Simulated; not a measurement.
Geometry relaxation of SnS (part 1 of 2)

SnS (Fm-3m, 2 atoms in the cell), computed with DFT, PBE, PAW with the program's default frozen-core files, scalar-relativistic, no spin polarisation.

The structure was built on a prototype by a generator; it need not be a known phase. It belongs to a series of runs on one base structure; here: cell relaxed at zero pressure. Figures and captions count atoms from 1; the log counts them from 0 in places.

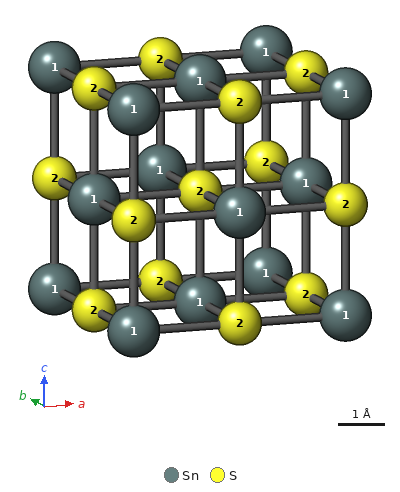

The structure as given in the input (ball-and-stick view of the cell 4 times as large as that of the calculation, set on its symmetry axes, seen slightly off an axis; atoms are numbered from 1 in the order of the input). Near neighbours in the crystal (not all of them lie inside the picture): Sn has 6 S at 2.48 Å; S has 6 Sn at 2.48 Å.

## Input file
```yaml
crystal:
  lattice:
    - [0.0, 2.4810235292, 2.4810235292]
    - [2.4810235292, 0.0, 2.4810235292]
    - [2.4810235292, 2.4810235292, 0.0]
  atoms:
    - { symbol: Sn, position: [0.0, 0.0, 0.0] }
    - { symbol: S, position: [0.5, 0.5, 0.5] }
kpoints:
  mp_grid: { grid: [14, 14, 14] }
scf:
  occupations: { method: fermi_dirac, width: 0.1 }
hamiltonian:
  xc: pbe
  pseudopotentials: { kind: paw }
output:
  forces: true
  stress: true
  write_density: true
  write_potential: true
  elf: true
  volumetric_format: npy
relax:
  f_tol: 0.005
  max_steps: 40
  cell: {}
```

Launched with:
```bash
dft run input.yaml --threads 1 --pin off --max-ram 3584MiB --backend cpu --events-out ev --progress --plain --runs-dir out
```

## What the program printed
```
Engine: dft, x86_64-unknown-linux-gnu
Pseudopotentials: kind: paw
Pseudopotential: Sn, paw, valence charge 14, recommended cutoff 420 eV (normal), Sn.paw
Pseudopotential: S, paw, valence charge 6, recommended cutoff 420 eV (normal), S.paw
Functional definition: PBE
  parameter kappa = 0.804
  parameter beta = 0.06672455060314922
  exchange = pbe_x(kappa = kappa, mu = beta*pi^2/3)
  correlation = pbe_c(beta = beta)
Crystal: 2 atoms, lattice volume = 30.544 Å³
Basis set: ecut = 420 eV, 609 PW (Γ), exchange–correlation on 48×48×48 points (8 copies of the dense FFT grid, shifted against one another)
Bands: 14, of which v1, the nominal top of the filled ones, is band 10 counted from 1 (9 counted from 0)
Symmetry: 48 space group operations
Space group: Fm-3m (ITA 225), of the structure as read, at distance tolerance 3.1e-5 Å
k-points: 104 of 2744
Non-local potential: Sn, projectors of the file, l = 0: 2, l = 1: 2, l = 2: 2, l = 3: 2
Non-local potential: S, projectors of the file, l = 0: 2, l = 1: 2, l = 2: 2
PAW form: soft (Blöchl's): semilocal exchange-correlation on the pseudo side does not see the compensation charge
PAW one-centre angular grid: Sn, 590 points (default); XC on 64 Gauss nodes
PAW one-centre angular grid: S, 110 points (default); XC on 64 Gauss nodes
Initial density: superposition of atomic densities (neutral atoms: chi_scale 0, normalization atom), corrected by the library's trained network
Initial wavefunctions: pseudopotential atomic-orbital guess
Functional: x = pbe(κ = 0.804, μ = 0.2195149727645171), c = pbe(β = 0.06672455060314922)
SCF iter   1: F=—  HF=-6924.257745 eV  |F-HF|=—  |Δ(HF+E_count)|=         —  Δρ=3.19e-3  dr2=3.02e-3  ethr=1.77e-3  ⟨swp⟩=5.8  Hψ=8829  notcnv=0
preconditioner: auto → Kerker (q_TF=auto, 2.542 Å⁻¹)  [metal: Δε(μ)=0.124 eV  Ē_g=19.509 eV  σ=0.100 eV  W_gap=0.30  n_scr=14 (ndim 8)  ℏωp=30.0 eV  f_vac=0.000  D(μ)=0.55/eV (n_scr^D=0)]
SCF iter   2: F=—  HF=-6924.254742 eV  |F-HF|=—  |Δ(HF+E_count)|=   3.00e-3  Δρ=1.44e-3  dr2=7.69e-4  ethr=1.51e-5  ⟨swp⟩=2.5  Hψ=3141  notcnv=0
SCF iter   3: F=—  HF=-6924.254721 eV  |F-HF|=—  |Δ(HF+E_count)|=   2.15e-5  Δρ=4.38e-4  dr2=4.16e-5  ethr=3.84e-6  ⟨swp⟩=2.9  Hψ=2489  notcnv=0
SCF iter   4: F=—  HF=-6924.254710 eV  |F-HF|=—  |Δ(HF+E_count)|=   1.11e-5  Δρ=1.67e-4  dr2=3.65e-6  ethr=2.08e-7  ⟨swp⟩=2.9  Hψ=2585  notcnv=0
SCF iter   5: F=—  HF=-6924.254708 eV  |F-HF|=—  |Δ(HF+E_count)|=   1.77e-6  Δρ=2.43e-5  dr2=1.31e-7  ethr=1.82e-8  ⟨swp⟩=2.0  Hψ=2485  notcnv=0
SCF iter   6: F=-6924.254708 eV  HF=-6924.254708 eV  |F-HF|=1.30e-8  |Δ(HF+E_count)|=   9.82e-9  Δρ=7.28e-6  dr2=1.34e-8  ethr=5.00e-10  ⟨swp⟩=8.3  Hψ=8174  notcnv=0
SCF 1 converged in 6 iterations: F = -6924.254708 eV  dr2 = 1.34e-8
  greatest PAW one-centre occupation: 0.993 electrons in one spin orbital (limit 2), on the Sn atom at site 0 (counted from 0), in its partial waves of l = 2
relax step   1: F+E_penalty+E_count = -6924.25470779 eV  Δ(F+E_penalty+E_count) = +0.000e0 eV  max|allowed force component| = 3.879e-30 eV/Å  Δτ_max = 0.0000 Å  P = +70.913 GPa  Ω = 30.544 Å³  (6 SCF iters, dr2 threshold 1.00e-7 eV, accepted)
Crystal: 2 atoms, lattice volume = 35.232 Å³
Basis set: ecut = 420 eV, 701 PW (Γ), exchange–correlation on 48×48×48 points (8 copies of the dense FFT grid, shifted against one another)
Initial density: handed on by an earlier stage of this run
Initial wavefunctions: those handed on with the density
iter 1 solved again at ethr=4.66e-5 eV; its pass at ethr=3.10e-3 eV (dr2=9.33e-3 eV) is discarded
SCF iter   1: F=—  HF=-6925.794824 eV  |F-HF|=—  |Δ(HF+E_count)|=         —  Δρ=5.74e-3  dr2=9.37e-3  ethr=4.66e-5  ⟨swp⟩=1.2  Hψ=11159  notcnv=0
preconditioner: auto → Kerker (q_TF=auto, 2.483 Å⁻¹)  [metal: Δε(μ)=0.039 eV  Ē_g=18.847 eV  σ=0.100 eV  W_gap=0.10  n_scr=14 (ndim 8)  ℏωp=28.0 eV  f_vac=0.000  D(μ)=0.33/eV (n_scr^D=0)]
SCF iter   2: F=—  HF=-6925.795525 eV  |F-HF|=—  |Δ(HF+E_count)|=   7.01e-4  Δρ=3.64e-3  dr2=3.69e-3  ethr=4.66e-5  ⟨swp⟩=1.0  Hψ=1456  notcnv=0
SCF iter   3: F=—  HF=-6925.796404 eV  |F-HF|=—  |Δ(HF+E_count)|=   8.79e-4  Δρ=6.73e-4  dr2=1.78e-4  ethr=1.84e-5  ⟨swp⟩=2.2  Hψ=1859  notcnv=0
SCF iter   4: F=—  HF=-6925.796477 eV  |F-HF|=—  |Δ(HF+E_count)|=   7.28e-5  Δρ=1.65e-4  dr2=1.01e-5  ethr=8.89e-7  ⟨swp⟩=2.3  Hψ=1911  notcnv=0
SCF iter   5: F=—  HF=-6925.796483 eV  |F-HF|=—  |Δ(HF+E_count)|=   5.61e-6  Δρ=3.73e-5  dr2=2.34e-7  ethr=5.06e-8  ⟨swp⟩=2.4  Hψ=2381  notcnv=0
SCF iter   6: F=-6925.796483 eV  HF=-6925.796483 eV  |F-HF|=1.02e-9  |Δ(HF+E_count)|=   1.24e-7  Δρ=8.08e-6  dr2=1.65e-8  ethr=1.00e-9  ⟨swp⟩=8.1  Hψ=8613  notcnv=0
SCF 2 converged in 6 iterations: F = -6925.796483 eV  dr2 = 1.65e-8
relax step   2: F+E_penalty+E_count = -6925.79648294 eV  Δ(F+E_penalty+E_count) = -1.542e0 eV  max|allowed force component| = 5.719e-30 eV/Å  Δτ_max = 0.0000 Å  P = +37.725 GPa  Ω = 35.232 Å³  energy of the carried Pulay correction = -3.196e-3 eV  (6 SCF iters, dr2 threshold 2.00e-7 eV, accepted)
Crystal: 2 atoms, lattice volume = 40.377 Å³
Basis set: ecut = 420 eV, 749 PW (Γ), exchange–correlation on 48×48×48 points (8 copies of the dense FFT grid, shifted against one another)
iter 1 solved again at ethr=2.76e-5 eV; its pass at ethr=3.10e-3 eV (dr2=5.51e-3 eV) is discarded
SCF iter   1: F=—  HF=-6926.646290 eV  |F-HF|=—  |Δ(HF+E_count)|=         —  Δρ=4.11e-3  dr2=5.43e-3  ethr=2.76e-5  ⟨swp⟩=1.1  Hψ=11215  notcnv=0
preconditioner: auto → Kerker (q_TF=auto, 2.427 Å⁻¹)  [metal: Δε(μ)=0.122 eV  Ē_g=18.236 eV  σ=0.100 eV  W_gap=0.29  n_scr=14 (ndim 8)  ℏωp=26.1 eV  f_vac=0.000  D(μ)=0.23/eV (n_scr^D=0)]
SCF iter   2: F=—  HF=-6926.647484 eV  |F-HF|=—  |Δ(HF+E_count)|=   1.19e-3  Δρ=2.71e-3  dr2=2.74e-3  ethr=2.72e-5  ⟨swp⟩=1.0  Hψ=1456  notcnv=0
SCF iter   3: F=—  HF=-6926.648362 eV  |F-HF|=—  |Δ(HF+E_count)|=   8.79e-4  Δρ=4.70e-4  dr2=1.16e-4  ethr=1.37e-5  ⟨swp⟩=1.9  Hψ=1698  notcnv=0
SCF iter   4: F=—  HF=-6926.648483 eV  |F-HF|=—  |Δ(HF+E_count)|=   1.21e-4  Δρ=1.09e-4  dr2=2.89e-6  ethr=5.82e-7  ⟨swp⟩=2.6  Hψ=2445  notcnv=0
SCF iter   5: F=-6926.648488 eV  HF=-6926.648487 eV  |F-HF|=2.42e-7  |Δ(HF+E_count)|=   4.27e-6  Δρ=2.51e-5  dr2=1.70e-7  ethr=1.00e-9  ⟨swp⟩=6.6  Hψ=9288  notcnv=0
SCF 3 converged in 5 iterations: F = -6926.648488 eV  dr2 = 1.70e-7
relax step   3: F+E_penalty+E_count = -6926.64848757 eV  Δ(F+E_penalty+E_count) = -8.520e-1 eV  max|allowed force component| = 1.906e-30 eV/Å  Δτ_max = 0.0000 Å  P = +17.487 GPa  Ω = 40.377 Å³  energy of the carried Pulay correction = -6.221e-3 eV  (5 SCF iters, dr2 threshold 2.00e-7 eV, accepted)
Crystal: 2 atoms, lattice volume = 46.000 Å³
Basis set: ecut = 420 eV, 893 PW (Γ), exchange–correlation on 48×48×48 points (8 copies of the dense FFT grid, shifted against one another)
iter 1 solved again at ethr=3.70e-5 eV; its pass at ethr=3.10e-3 eV (dr2=7.40e-3 eV) is discarded
SCF iter   1: F=—  HF=-6927.016231 eV  |F-HF|=—  |Δ(HF+E_count)|=         —  Δρ=3.59e-3  dr2=7.26e-3  ethr=3.70e-5  ⟨swp⟩=1.2  Hψ=11127  notcnv=0
preconditioner: auto → Kerker (q_TF=auto, 2.375 Å⁻¹)  [metal: Δε(μ)=0.120 eV  Ē_g=17.745 eV  σ=0.100 eV  W_gap=0.29  n_scr=14 (ndim 8)  ℏωp=24.5 eV  f_vac=0.000  D(μ)=0.14/eV (n_scr^D=0)]
SCF iter   2: F=—  HF=-6927.016461 eV  |F-HF|=—  |Δ(HF+E_count)|=   2.31e-4  Δρ=2.31e-3  dr2=3.29e-3  ethr=3.63e-5  ⟨swp⟩=1.0  Hψ=1456  notcnv=0
SCF iter   3: F=—  HF=-6927.016903 eV  |F-HF|=—  |Δ(HF+E_count)|=   4.42e-4  Δρ=5.51e-4  dr2=2.44e-4  ethr=1.64e-5  ⟨swp⟩=2.2  Hψ=1719  notcnv=0
SCF iter   4: F=—  HF=-6927.017032 eV  |F-HF|=—  |Δ(HF+E_count)|=   1.29e-4  Δρ=1.78e-4  dr2=1.26e-5  ethr=1.22e-6  ⟨swp⟩=2.6  Hψ=2468  notcnv=0
SCF iter   5: F=—  HF=-6927.017166 eV  |F-HF|=—  |Δ(HF+E_count)|=   1.34e-4  Δρ=4.22e-5  dr2=8.83e-7  ethr=6.29e-8  ⟨swp⟩=2.0  Hψ=2503  notcnv=0
SCF iter   6: F=-6927.017168 eV  HF=-6927.017168 eV  |F-HF|=5.67e-8  |Δ(HF+E_count)|=   1.91e-6  Δρ=1.00e-5  dr2=3.57e-8  ethr=1.00e-9  ⟨swp⟩=8.9  Hψ=9003  notcnv=0
SCF 4 converged in 6 iterations: F = -6927.017168 eV  dr2 = 3.57e-8
relax step   4: F+E_penalty+E_count = -6927.01716811 eV  Δ(F+E_penalty+E_count) = -3.687e-1 eV  max|allowed force component| = 1.233e-30 eV/Å  Δτ_max = 0.0000 Å  P = +4.789 GPa  Ω = 46.000 Å³  energy of the carried Pulay correction = -9.072e-3 eV  (6 SCF iters, dr2 threshold 2.00e-7 eV, accepted)
Crystal: 2 atoms, lattice volume = 49.685 Å³
Basis set: ecut = 420 eV, 941 PW (Γ), exchange–correlation on 48×48×48 points (8 copies of the dense FFT grid, shifted against one another)
iter 1 solved again at ethr=1.98e-5 eV; its pass at ethr=3.10e-3 eV (dr2=3.97e-3 eV) is discarded
SCF iter   1: F=—  HF=-6927.058405 eV  |F-HF|=—  |Δ(HF+E_count)|=         —  Δρ=2.13e-3  dr2=3.47e-3  ethr=1.98e-5  ⟨swp⟩=2.4  Hψ=10885  notcnv=0
preconditioner: auto → none  [insulator: Δε(μ)=0.308 eV  Ē_g=17.509 eV  σ=0.100 eV  W_gap=0.65  n_scr=14 (ndim 8)  ℏωp=23.6 eV  f_vac=0.000  D(μ)=0.09/eV (n_scr^D=0)  ε∞_Penn≈2.8]
SCF iter   2: F=—  HF=-6927.058111 eV  |F-HF|=—  |Δ(HF+E_count)|=   2.94e-4  Δρ=1.05e-3  dr2=7.28e-4  ethr=1.74e-5  ⟨swp⟩=2.0  Hψ=2475  notcnv=0
SCF iter   3: F=—  HF=-6927.058194 eV  |F-HF|=—  |Δ(HF+E_count)|=   8.24e-5  Δρ=1.96e-4  dr2=2.18e-5  ethr=3.64e-6  ⟨swp⟩=1.9  Hψ=1650  notcnv=0
SCF iter   4: F=—  HF=-6927.058352 eV  |F-HF|=—  |Δ(HF+E_count)|=   1.58e-4  Δρ=2.69e-5  dr2=2.22e-7  ethr=1.09e-7  ⟨swp⟩=2.0  Hψ=2487  notcnv=0
iter 5 did not close the SCF: its close was put off for the readings that it lacked (scf_convergence_deferred on its scf_iter line)
SCF iter   5: F=-6927.058352 eV  HF=-6927.058352 eV  |F-HF|=7.42e-9  |Δ(HF+E_count)|=   4.06e-7  Δρ=4.28e-6  dr2=1.02e-8  ethr=1.11e-9  ⟨swp⟩=2.0  Hψ=2515  notcnv=0
SCF iter   6: F=-6927.058352 eV  HF=-6927.058352 eV  |F-HF|=1.49e-10  |Δ(HF+E_count)|=   1.60e-9  Δρ=5.94e-7  dr2=2.52e-10  ethr=5.09e-11  ⟨swp⟩=5.2  Hψ=7857  notcnv=0
SCF 5 converged in 6 iterations: F = -6927.058352 eV  dr2 = 2.52e-10
relax step   5: F+E_penalty+E_count = -6927.05835211 eV  Δ(F+E_penalty+E_count) = -4.118e-2 eV  max|allowed force component| = 6.771e-30 eV/Å  Δτ_max = 0.0000 Å  P = -0.819 GPa  Ω = 49.685 Å³  energy of the carried Pulay correction = -1.073e-2 eV  (6 SCF iters, dr2 threshold 2.00e-7 eV, accepted)
Crystal: 2 atoms, lattice volume = 49.072 Å³
iter 1 solved again at ethr=6.64e-7 eV; its pass at ethr=3.10e-3 eV (dr2=1.33e-4 eV) is discarded
SCF iter   1: F=—  HF=-6927.060019 eV  |F-HF|=—  |Δ(HF+E_count)|=         —  Δρ=3.44e-4  dr2=8.98e-5  ethr=6.64e-7  ⟨swp⟩=2.2  Hψ=9643  notcnv=0
preconditioner: auto → none  [insulator: Δε(μ)=0.282 eV  Ē_g=17.584 eV  σ=0.100 eV  W_gap=0.61  n_scr=14 (ndim 8)  ℏωp=23.7 eV  f_vac=0.000  D(μ)=0.10/eV (n_scr^D=0)  ε∞_Penn≈2.8]
SCF iter   2: F=—  HF=-6927.060158 eV  |F-HF|=—  |Δ(HF+E_count)|=   1.39e-4  Δρ=1.68e-4  dr2=1.83e-5  ethr=4.49e-7  ⟨swp⟩=2.0  Hψ=2484  notcnv=0
SCF iter   3: F=—  HF=-6927.060159 eV  |F-HF|=—  |Δ(HF+E_count)|=   9.98e-7  Δρ=3.34e-5  dr2=6.79e-7  ethr=9.17e-8  ⟨swp⟩=1.6  Hψ=1576  notcnv=0
iter 4 did not close the SCF: its close was put off for the readings that it lacked (scf_convergence_deferred on its scf_iter line)
SCF iter   4: F=-6927.060159 eV  HF=-6927.060159 eV  |F-HF|=8.31e-9  |Δ(HF+E_count)|=   1.03e-7  Δρ=4.61e-6  dr2=5.77e-9  ethr=3.39e-9  ⟨swp⟩=2.0  Hψ=2487  notcnv=0
iter 5 did not close the SCF: its close was put off for the readings that it lacked (scf_convergence_deferred on its scf_iter line)
SCF iter   5: F=-6927.060159 eV  HF=-6927.060159 eV  |F-HF|=5.37e-10  |Δ(HF+E_count)|=   1.10e-8  Δρ=7.74e-7  dr2=5.10e-10  ethr=2.89e-11  ⟨swp⟩=2.0  Hψ=2515  notcnv=0
SCF iter   6: F=-6927.060159 eV  HF=-6927.060159 eV  |F-HF|=1.55e-11  |Δ(HF+E_count)|=  2.40e-10  Δρ=1.49e-7  dr2=1.81e-11  ethr=2.55e-12  ⟨swp⟩=4.5  Hψ=7393  notcnv=0
SCF 6 converged in 6 iterations: F = -6927.060159 eV  dr2 = 1.81e-11
relax step   6: F+E_penalty+E_count = -6927.06015880 eV  Δ(F+E_penalty+E_count) = -1.807e-3 eV  max|allowed force component| = 7.100e-30 eV/Å  Δτ_max = 0.0000 Å  P = +0.018 GPa  Ω = 49.072 Å³  energy of the carried Pulay correction = -1.046e-2 eV  (6 SCF iters, dr2 threshold 2.00e-7 eV, accepted)
Basis set: ecut = 420 eV, 941 PW (Γ), exchange–correlation on 60×60×60 points (8 copies of the dense FFT grid, shifted against one another)
Initial wavefunctions: pseudopotential atomic-orbital guess (no wavefunctions were taken with the density)
iter 1 solved again at ethr=1.16e-6 eV; its pass at ethr=3.10e-3 eV (dr2=2.33e-4 eV) is discarded
SCF iter   1: F=—  HF=-6927.093961 eV  |F-HF|=—  |Δ(HF+E_count)|=         —  Δρ=9.95e-4  dr2=1.20e-4  ethr=1.16e-6  ⟨swp⟩=3.0  Hψ=11640  notcnv=0
preconditioner: auto → none  [insulator: Δε(μ)=0.280 eV  Ē_g=17.574 eV  σ=0.100 eV  W_gap=0.60  n_scr=14 (ndim 8)  ℏωp=23.7 eV  f_vac=0.000  D(μ)=0.10/eV (n_scr^D=0)  ε∞_Penn≈2.8]
SCF iter   2: F=—  HF=-6927.093984 eV  |F-HF|=—  |Δ(HF+E_count)|=   2.38e-5  Δρ=4.03e-4  dr2=1.47e-5  ethr=6.02e-7  ⟨swp⟩=2.0  Hψ=2369  notcnv=0
SCF iter   3: F=—  HF=-6927.094027 eV  |F-HF|=—  |Δ(HF+E_count)|=   4.26e-5  Δρ=1.24e-4  dr2=1.55e-6  ethr=7.36e-8  ⟨swp⟩=2.6  Hψ=2292  notcnv=0
SCF iter   4: F=—  HF=-6927.094027 eV  |F-HF|=—  |Δ(HF+E_count)|=   1.41e-8  Δρ=9.72e-6  dr2=4.62e-8  ethr=7.77e-9  ⟨swp⟩=2.0  Hψ=1992  notcnv=0
SCF iter   5: F=—  HF=-6927.094027 eV  |F-HF|=—  |Δ(HF+E_count)|=   1.53e-8  Δρ=6.47e-7  dr2=1.53e-10  ethr=2.31e-10  ⟨swp⟩=2.8  Hψ=2412  notcnv=0
SCF iter   6: F=-6927.094027 eV  HF=-6927.094027 eV  |F-HF|=3.64e-12  |Δ(HF+E_count)|=  8.91e-11  Δρ=9.49e-8  dr2=3.40e-12  ethr=1.00e-12  ⟨swp⟩=6.4  Hψ=6705  notcnv=0
SCF 7 converged in 6 iterations: F = -6927.094027 eV  dr2 = 3.40e-12
  greatest PAW one-centre occupation: 0.992 electrons in one spin orbital (limit 2), on the Sn atom at site 0 (counted from 0), in its partial waves of l = 2
relax step   7: F+E_penalty+E_count = -6927.09402699 eV  Δ(F+E_penalty+E_count) = -3.387e-2 eV  max|allowed force component| = 1.394e-29 eV/Å  Δτ_max = 0.0000 Å  P = +1.080 GPa  Ω = 49.072 Å³  stress off target by 1.08e0 GPa  SCF on the basis re-selected at this cell (its energy is not comparable with the rows above)  (6 SCF iters)
basis re-selected at this cell: Δ(F+E_penalty+E_count) = -3.387e-2 eV, ΔP = +1.062 GPa vs the last step (what re-selecting the basis moved, of the pressure what is left beyond the Pulay correction that the steps carried, after the strain that the cell walked since its last selection, with what the two solves' SCF thresholds leave and, on support functions, any second-order correction that the steps lacked; it is no measure of the basis error at this ecutwfc). The dense FFT grid was sized anew with the basis: this SCF ran on 30×30×30 points, the steps before it on 24×24×24, so part of this shift can come from that change (see relax.cell in the input reference). This SCF's stress stands 1.08e0 GPa from its target on what of the cell is left free (relax.cell.stress_tol is 5.00e-2 GPa) and its largest allowed force component is 1.39e-29 eV/Å (relax.f_tol is 5.00e-3 eV/Å): not within both, so this SCF does not close the relaxation
Crystal: 2 atoms, lattice volume = 49.840 Å³
iter 1 solved again at ethr=9.88e-7 eV; its pass at ethr=3.10e-3 eV (dr2=1.98e-4 eV) is discarded
SCF iter   1: F=—  HF=-6927.096985 eV  |F-HF|=—  |Δ(HF+E_count)|=         —  Δρ=3.84e-4  dr2=1.36e-4  ethr=9.88e-7  ⟨swp⟩=2.6  Hψ=10009  notcnv=0
preconditioner: auto → none  [insulator: Δε(μ)=0.308 eV  Ē_g=17.510 eV  σ=0.100 eV  W_gap=0.65  n_scr=14 (ndim 8)  ℏωp=23.5 eV  f_vac=0.000  D(μ)=0.09/eV (n_scr^D=0)  ε∞_Penn≈2.8]
SCF iter   2: F=—  HF=-6927.096977 eV  |F-HF|=—  |Δ(HF+E_count)|=   8.19e-6  Δρ=1.95e-4  dr2=3.05e-5  ethr=6.78e-7  ⟨swp⟩=1.0  Hψ=1456  notcnv=0
iter 3 did not close the SCF: its close was put off for the readings that it lacked (scf_convergence_deferred on its scf_iter line)
SCF iter   3: F=-6927.096978 eV  HF=-6927.096978 eV  |F-HF|=4.12e-8  |Δ(HF+E_count)|=   5.59e-7  Δρ=2.58e-5  dr2=1.83e-7  ethr=1.52e-7  ⟨swp⟩=2.1  Hψ=1847  notcnv=0
iter 4 did not close the SCF: its close was put off for the readings that it lacked (scf_convergence_deferred on its scf_iter line)
SCF iter   4: F=-6927.096978 eV  HF=-6927.096978 eV  |F-HF|=1.02e-8  |Δ(HF+E_count)|=   1.37e-7  Δρ=6.73e-6  dr2=1.36e-8  ethr=9.17e-10  ⟨swp⟩=2.0  Hψ=2514  notcnv=0
iter 5 did not close the SCF: its close was put off for the readings that it lacked (scf_convergence_deferred on its scf_iter line)
SCF iter   5: F=-6927.096978 eV  HF=-6927.096978 eV  |F-HF|=8.44e-10  |Δ(HF+E_count)|=   1.62e-8  Δρ=1.30e-6  dr2=1.11e-9  ethr=6.78e-11  ⟨swp⟩=2.0  Hψ=2513  notcnv=0
SCF iter   6: F=-6927.096978 eV  HF=-6927.096978 eV  |F-HF|=3.82e-11  |Δ(HF+E_count)|=  3.30e-10  Δρ=2.82e-7  dr2=5.69e-11  ethr=5.54e-12  ⟨swp⟩=4.9  Hψ=7048  notcnv=0
SCF 8 converged in 6 iterations: F = -6927.096978 eV  dr2 = 5.69e-11
relax step   8: F+E_penalty+E_count = -6927.09697792 eV  Δ(F+E_penalty+E_count) = -2.951e-3 eV  max|allowed force component| = 1.249e-30 eV/Å  Δτ_max = 0.0000 Å  P = +0.212 GPa  Ω = 49.840 Å³  energy of the carried Pulay correction = -1.207e-4 eV  (6 SCF iters, dr2 threshold 2.00e-7 eV, accepted)
Crystal: 2 atoms, lattice volume = 50.021 Å³
iter 1 solved again at ethr=7.92e-8 eV; its pass at ethr=3.10e-3 eV (dr2=1.58e-5 eV) is discarded
```

Run time: the run behind this (2 atoms in its input) needed 15 s of wall time on one thread of Intel Xeon 6975P-C (Granite Rapids), with a peak memory of 0.44 GiB. The host was shared with other jobs. The program was a development build.
